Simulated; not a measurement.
## GaN: band-structure calculation

System: GaN (P6₄22, 6 atoms in the cell).
Method: DFT PBE, scalar-relativistic, plane waves, PAW, no spin polarisation.

The structure was made by a generator, so it may or may not be a known phase. Figures and captions count atoms from 1; the log counts them from 0 in places.

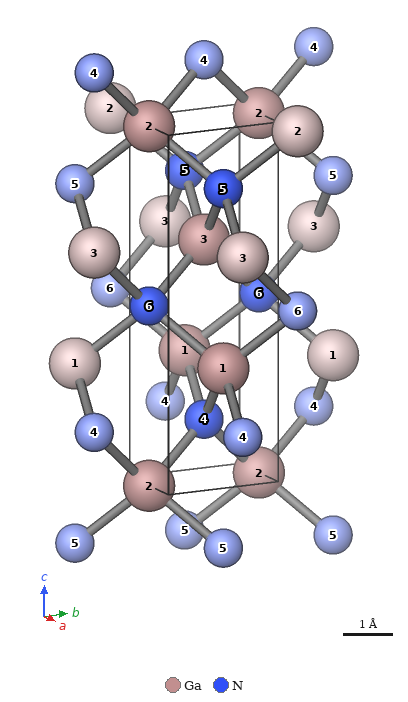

*The structure as given in the input (ball-and-stick view of the cell of the calculation, seen slightly off an axis; neighbours outside the cell are drawn fainter; atoms are numbered from 1 in the order of the input).*

Key numbers

- outcome: converged
- space group (tolerance 0.01 Å): P6₄22 (181)
- electrons treated: 54
- free energy: −12501.5167 eV
- Fermi energy: 11.366 eV
- gap on the k-point mesh: 1.20 eV
- gap on the band path: 1.20 eV
- pressure: 0.00 GPa
- largest force (length of the vector): under 0.001 eV/Å
- hardware: 1 thread of Arm Neoverse V1, 24 GiB of memory available, shared host
- wall time: 2 min
- peak memory: 0.47 GiB

Input file
```yaml
crystal:
  lattice:
    - [3.163820239, 0.0, 0.0]
    - [-1.5819101195, 2.7399487, 0.0]
    - [0.0, 0.0, 7.4390894295]
  atoms:
    - { symbol: Ga, position: [0.0, 0.5, 0.3333333333] }
    - { symbol: Ga, position: [0.5, 0.0, 0.0] }
    - { symbol: Ga, position: [0.5, 0.5, 0.6666666667] }
    - { symbol: "N", position: [0.5, 0.5, 0.1666666667] }
    - { symbol: "N", position: [0.0, 0.5, 0.8333333333] }
    - { symbol: "N", position: [0.5, 0.0, 0.5] }
basis:
  ecutwfc: 420
kpoints:
  mp_grid: { grid: [12, 12, 4] }
  band_path:
    path:
      - [[0.0, 0.0, 0.0], [0.5, 0.0, 0.0], [0.33333333, 0.33333333, 0.0], [0.0, 0.0, 0.0], [0.0, 0.0, 0.5], [0.5, 0.0, 0.5], [0.33333333, 0.33333333, 0.5], [0.0, 0.0, 0.5]]
      - [[0.5, 0.0, 0.5], [0.5, 0.0, 0.0]]
      - [[0.33333333, 0.33333333, 0.5], [0.33333333, 0.33333333, 0.0]]
    npoints: 14
hamiltonian:
  xc: pbe
scf:
  occupations: { method: gaussian, width: 0.02 }
  n_extra_bands: 15
output:
  forces: true
  stress: true
  eigenvalues: true
  populations: true
  dos: { projected: true, de: 0.02, nscf_kmesh: { grid: [18, 18, 6] } }
  bader: true
  write_density: true
  write_potential: true
  elf: true
  volumetric_format: npy
```

Run as:
```bash
dft run input.yaml --threads 1 --pin off --max-ram 2560MiB --backend cpu --events-out ev --progress --plain --runs-dir out
```

Log
```
scf.n_extra_bands = 15 over 27 filled bands (N_el = 54.0): the run solves 42 bands
Engine: dft, aarch64-unknown-linux-gnu
Pseudopotentials: kind: paw
Pseudopotential: Ga, paw, valence charge 13, recommended cutoff 420 eV (normal), Ga.paw
Pseudopotential: N, paw, valence charge 5, recommended cutoff 420 eV (normal), N.paw
Functional definition: PBE
  parameter kappa = 0.804
  parameter beta = 0.06672455060314922
  exchange = pbe_x(kappa = kappa, mu = beta*pi^2/3)
  correlation = pbe_c(beta = beta)
Crystal: 6 atoms, lattice volume = 64.487 Å³
Basis set: ecut = 420 eV, 1261 PW (Γ), exchange–correlation on 48×48×100 points (8 copies of the dense FFT grid, shifted against one another)
Bands: 42, of which v1, the nominal top of the filled ones, is band 27 counted from 1 (26 counted from 0)
Symmetry: 12 space group operations
Space group: P6422 (ITA 181), of the structure as read, at distance tolerance 4.0e-5 Å
k-points: 57 of 576 (time reversal used)
Non-local potential: Ga, projectors of the file, l = 0: 2, l = 1: 2, l = 2: 3, l = 3: 1
Non-local potential: N, projectors of the file, l = 0: 2, l = 1: 2, l = 2: 1
PAW form: soft (Blöchl's): semilocal exchange-correlation on the pseudo side does not see the compensation charge
PAW one-centre angular grid: Ga, 590 points (default); XC on 64 Gauss nodes
PAW one-centre angular grid: N, 110 points (default); XC on 64 Gauss nodes
Initial density: superposition of atomic densities (neutral atoms: chi_scale 0, normalization atom), corrected by the library's trained network
Initial wavefunctions: pseudopotential atomic-orbital guess
Functional: x = pbe(κ = 0.804, μ = 0.2195149727645171), c = pbe(β = 0.06672455060314922)
SCF iter   1: F=—  HF=-12501.516908 eV  |F-HF|=—  |Δ(HF+E_count)|=         —  Δρ=3.40e-3  dr2=3.25e-3  ethr=1.77e-3  ⟨swp⟩=5.9  Hψ=9836  notcnv=0  defer=14
preconditioner: auto → Resta (q_TF=auto, 2.649 Å⁻¹)  ε∞=3.8  [insulator: Δε(μ)=1.174 eV  Ē_g=20.295 eV  σ=0.020 eV  W_gap=1.00  n_scr=24 (ndim 8)  ℏωp=34.0 eV  f_vac=0.000  D(μ)=0.00/eV (n_scr^D=0)  ε∞_Penn≈3.8]
SCF iter   2: F=—  HF=-12501.516819 eV  |F-HF|=—  |Δ(HF+E_count)|=   8.94e-5  Δρ=1.79e-3  dr2=1.01e-3  ethr=6.02e-6  ⟨swp⟩=2.0  Hψ=3965  notcnv=0  defer=172
SCF iter   3: F=—  HF=-12501.516666 eV  |F-HF|=—  |Δ(HF+E_count)|=   1.53e-4  Δρ=2.08e-4  dr2=1.82e-5  ethr=1.87e-6  ⟨swp⟩=2.0  Hψ=3454  notcnv=0  defer=172
SCF iter   4: F=—  HF=-12501.516656 eV  |F-HF|=—  |Δ(HF+E_count)|=   1.01e-5  Δρ=1.18e-4  dr2=4.54e-6  ethr=3.37e-8  ⟨swp⟩=2.0  Hψ=3457  notcnv=0  defer=172
SCF iter   5: F=—  HF=-12501.516656 eV  |F-HF|=—  |Δ(HF+E_count)|=   2.77e-7  Δρ=3.23e-5  dr2=6.29e-7  ethr=8.41e-9  ⟨swp⟩=2.1  Hψ=2807  notcnv=0  defer=172
SCF iter   6: F=-12501.516656 eV  HF=-12501.516656 eV  |F-HF|=5.28e-9  |Δ(HF+E_count)|=   1.07e-7  Δρ=5.74e-6  dr2=2.01e-8  ethr=1.85e-10  ⟨swp⟩=11.2  Hψ=14913  notcnv=0
SCF 1 converged in 6 iterations: F = -12501.516656 eV  dr2 = 2.01e-8
  greatest PAW one-centre occupation: 0.996 electrons in one spin orbital (limit 2), on the Ga atom at site 1 (counted from 0), in its partial waves of l = 2
```

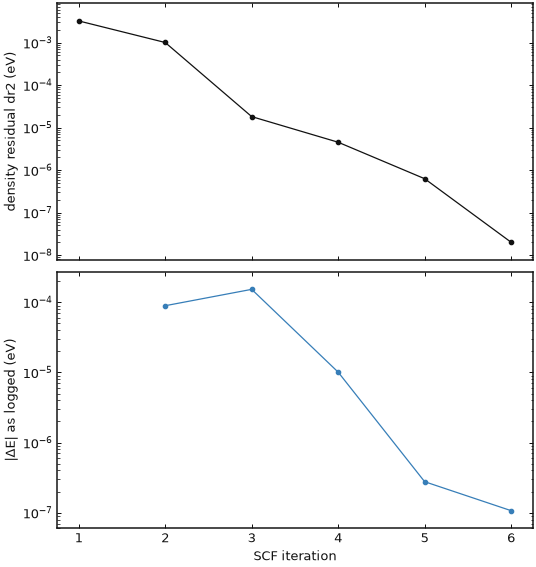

*Convergence of the self-consistent field: density residual dr2 and size of the energy change against the SCF iteration.*

The residual falls at every step.

```
NSCF: frozen V_eff on 129 k-points
NSCF: frozen V_eff on 148 k-points
SCF converged after 6 iterations
Free energy (F): -12501.516656 eV
Harris-Foulkes:  -12501.516656 eV  (|F-HF|=5.28e-9)
Internal energy: -12501.516656 eV  (E = F + TS)
E sigma→0 (E₀):  -12501.516656 eV
Fermi energy:    11.365549 eV
--- Per-component energies (eV) ---
  E_band       = 30.665651
  E_kinetic    = 737.028634
  E_local      = -5481.932464  (includes V_loc(G=0)·N_el)
  E_nonlocal   = 1423.839760
  E_hartree    = 2533.355025
  E_xc         = -384.994251
  E_vxc        = -400.669310  (∫ρ·V_xc dr)
  E_paw        = -6361.878912  (= ΣΔE_a)
  E_vpaw       = -1314.310291  (= ΣTr[D̂ρ^β])
  E_aug_tail   = 0.000129  (compensation charges beyond the density's cutoff)
  E_ewald      = -4966.934575
  E_smearing   = -0.000000  (= −TS)
  E_closure    = 0.000000  (closes the sum)
  Σ components = -12501.516656   (vs F -12501.516656, Δ=0.00e0)
--- Forces (eV/Å), atoms counted from 1 ---
  atom   1  Ga     0.00000000     0.00000000     0.00000000
  atom   2  Ga    -0.00000000     0.00000000     0.00000000
  atom   3  Ga     0.00000000     0.00000000     0.00000000
  atom   4  N      0.00000000    -0.00000000     0.00000000
  atom   5  N      0.00000000     0.00000000     0.00000000
  atom   6  N      0.00000000    -0.00000000     0.00000000
  max |Σ_I F_I| component: 2.40e-17 eV/Å
--- Stress (GPa, compression-positive) ---
       -0.013108       0.000000       0.000000
        0.000000      -0.013108       0.000000
        0.000000      -0.000000       0.012097
  P = ⅓ Tr σ = -0.0047 GPa (-0.047 kbar)
--- Band table (eV; the first three rows and the last of 57) ---
  k-point 0: bands = ["-5.5130", "-4.1540", "-4.1540", "-3.0635", "-3.0635", "-3.0232", "-2.9803", "-2.9803", "-2.9695", "-2.9690", "-2.9690", "-2.9597", "-2.8946", "-2.8946", "-2.8319", "-2.7564", "-2.4610", "-2.4610", "5.1482", "5.1482", "8.6652", "10.1959", "10.1959", "10.5425", "10.5425", "10.6788", "10.7677", "11.9634", "15.0546", "15.0546", "19.1043", "19.1043", "20.6331", "20.6331", "23.2249", "23.4566", "23.6103", "23.6103", "24.2562", "24.2885", "24.2885", "25.1535"]
  k-point 1: bands = ["-5.3989", "-4.6105", "-3.8720", "-3.1316", "-3.0350", "-3.0179", "-3.0168", "-2.9697", "-2.9631", "-2.9421", "-2.9392", "-2.9368", "-2.9148", "-2.8781", "-2.8292", "-2.7850", "-2.7086", "-2.0540", "3.9605", "6.6465", "8.7933", "9.6600", "9.7161", "10.5226", "10.5890", "10.6114", "10.7371", "12.7851", "14.6360", "15.1593", "18.7090", "19.9833", "20.2780", "21.4016", "23.1093", "23.1686", "23.2694", "23.5204", "23.8648", "23.9206", "24.0836", "24.8173"]
  k-point 2: bands = ["-5.0753", "-5.0753", "-3.7868", "-3.1562", "-3.0409", "-3.0409", "-3.0351", "-2.9467", "-2.9467", "-2.9254", "-2.9241", "-2.9241", "-2.8721", "-2.8607", "-2.8607", "-2.8049", "-2.8049", "-1.8199", "3.4731", "8.2198", "8.2198", "9.1509", "9.1509", "10.5236", "10.6642", "10.6642", "10.7624", "13.8393", "13.8393", "15.1585", "18.6062", "20.2210", "21.4322", "21.4322", "22.4352", "22.4352", "22.6742", "23.7237", "23.7237", "24.0414", "24.0414", "24.1096"]
  k-point 56: bands = ["-4.2207", "-4.2207", "-4.0218", "-3.1831", "-2.9922", "-2.9922", "-2.9896", "-2.9586", "-2.9586", "-2.9095", "-2.9095", "-2.8895", "-2.7773", "-2.7773", "-2.7227", "-1.5037", "-0.7877", "-0.7877", "3.8234", "5.2136", "5.2136", "6.6165", "6.6165", "7.5412", "7.5412", "8.7110", "9.7740", "15.3984", "16.4876", "16.4876", "17.4598", "17.4598", "18.2541", "18.5065", "21.0661", "21.0661", "22.1320", "23.2560", "23.2560", "27.9707", "27.9707", "28.8163"]
--- Löwdin populations: 6 sites ---
  site symbol       q [e]
     0     Ga     12.2568
     1     Ga     12.2568
     2     Ga     12.2568
     3      N      5.7031
     4      N      5.7031
     5      N      5.7031
  spilling = 0.002230 (of n_electrons = 54.000000)
--- Bader charges: 6 sites ---
  site symbol  charge [e]  shift [e]
     0     Ga      1.5228     0.0088
     1     Ga      1.5228     0.0088
     2     Ga      1.5228     0.0088
     3      N     -1.5228     0.0088
     4      N     -1.5228     0.0088
     5      N     -1.5228     0.0088
  estimated error of the sums over rays = 6.1e-4 e
```

File bader_charges.tsv
```
# site	symbol	x_ang	y_ang	z_ang	partial_charge_e	electrons	volume_ang3	relative_density_drop	shared_charge_e	partial_wave_shift_e
# quadrature_error_electrons = 6.1e-4
0	Ga	-0.7910	1.3700	2.4797	1.52284	29.47716	9.29	-	1.52284	0.00884
1	Ga	1.5819	0.0000	0.0000	1.52283	29.47717	9.29	-	1.52283	0.00884
2	Ga	0.7910	1.3700	4.9594	1.52279	29.47721	9.29	-	1.52279	0.00884
3	N	0.7910	1.3700	1.2398	-1.52284	8.52284	12.20	-	-1.52284	0.00884
4	N	-0.7910	1.3700	6.1992	-1.52281	8.52281	12.20	-	-1.52281	0.00884
5	N	1.5819	0.0000	3.7195	-1.52282	8.52282	12.20	-	-1.52282	0.00884
```

File populations.tsv
```
# site	symbol	l	j	q
# orbitals = lowdin
# n_electrons = 54.000000
# spilling = 0.002230
0	Ga	0_4S	-	0.842670
0	Ga	1_4P	-	1.433195
0	Ga	2_3D	-	9.980904
1	Ga	0_4S	-	0.842670
1	Ga	1_4P	-	1.433195
1	Ga	2_3D	-	9.980904
2	Ga	0_4S	-	0.842670
2	Ga	1_4P	-	1.433195
2	Ga	2_3D	-	9.980904
3	N	0_2S	-	1.461906
3	N	1_2P	-	4.241188
4	N	0_2S	-	1.461906
4	N	1_2P	-	4.241188
5	N	0_2S	-	1.461906
5	N	1_2P	-	4.241188
```

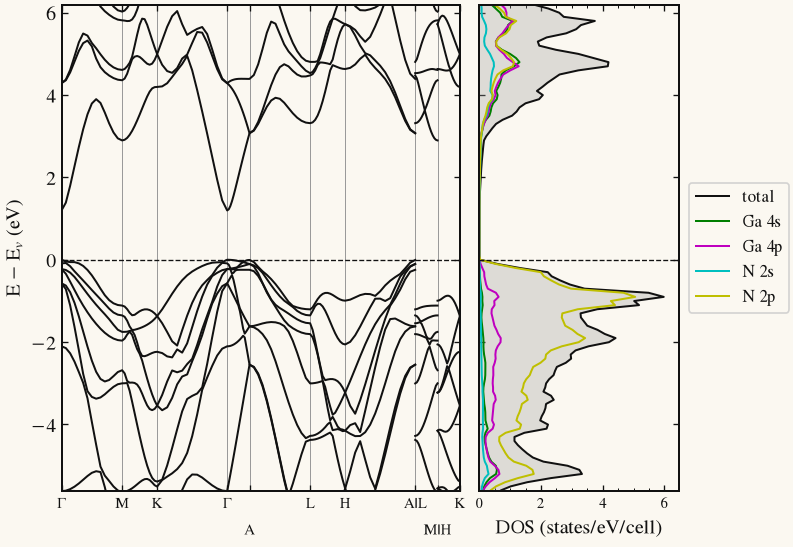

*Band structure along Γ–M–K–Γ–A–L–H–A|L–M|H–K and density of states (projected on Löwdin-orthogonalised atomic shells), with energies from the valence-band top.*

There is a gap of 1.20 eV on this path, direct, at Γ.

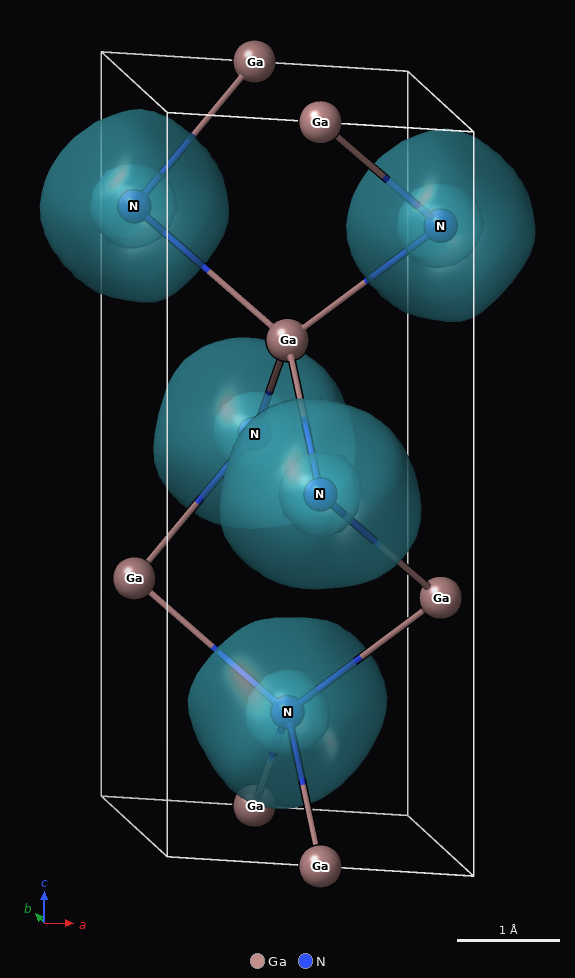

*Isosurface of the ELF at 0.65 (cyan), seen at an oblique angle. Core shells and regions of very low density are left out. Sticks mark near contacts. The outline is the cell set on symmetry axes.*

Along the contacts the grid gives the following. Ga–N (2.01 Å): the ELF is about 0.45 at the midpoint. The fields are those of the smooth PAW valence density.

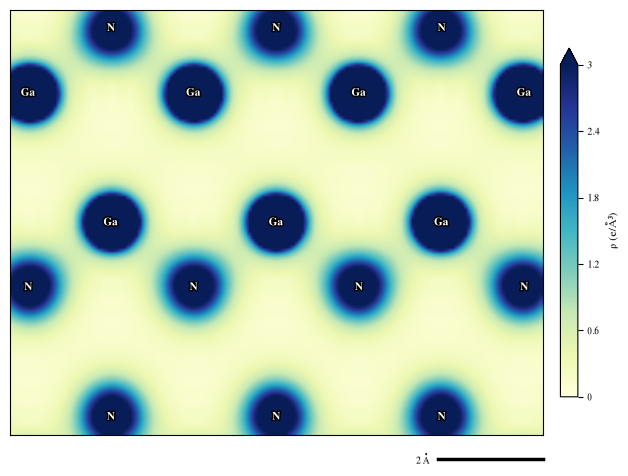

*Valence pseudo-density on the (010) plane of the conventional cell.*

The plane passes through Ga and N nuclei. Ga–N (2.01 Å): ρ is about 0.66 e/Å³ halfway. Away from the nuclei the density in this plane falls to 0.08 e/Å³ at its lowest.
